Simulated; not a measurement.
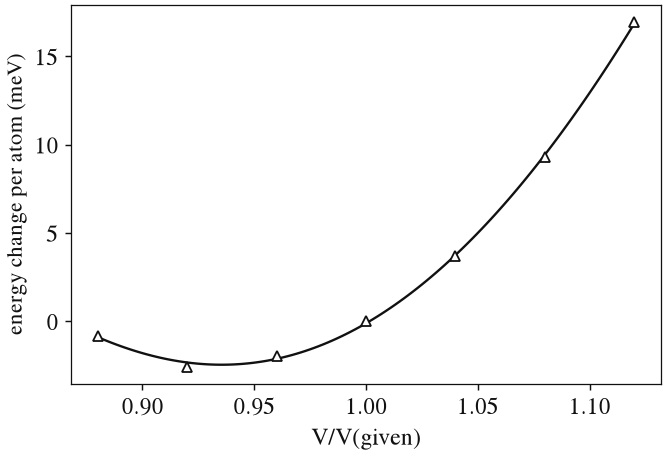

Plotted: energy change per atom against V/V(given).

Calculation: plane-wave DFT, scalar-relativistic PAW made under PBE with cores redone for the functional, no dispersion; the given relaxed cell is scaled uniformly, energy at zero smearing counts from the unscaled cell, pressure at the given Fermi-Dirac smearing is positive in compression. Level: RPBE, no spin polarisation.

Question: For which of these solids was it computed?
A. Zr, Fd-3m (No. 227), 32.3 Å³/atom
B. Ta, P6/mmm (No. 191), 19.0 Å³/atom
C. Y, Fd-3m (No. 227), 51.9 Å³/atom

Answer: C, Y: energy change per atom from −2.57 meV to 16.93 meV, V0 48.55 Å³/atom, B0 3.13 GPa. The others give: Zr, energy change per atom from 0.00 meV to 48.83 meV, V0 32.02 Å³/atom, B0 32.2 GPa; Ta, energy change per atom from 0 meV to 182 meV, V0 18.98 Å³/atom, B0 177 GPa.

Time and hardware: 21 timed runs behind this (RPBE equation of state; inputs of 2 to 3 atoms) needed 1.4 to 3.4 s of wall time each (median 2.1 s), on 2 threads of various Arm Neoverse and Intel Xeon processors. The hosts were shared with other jobs. The program was a development build.
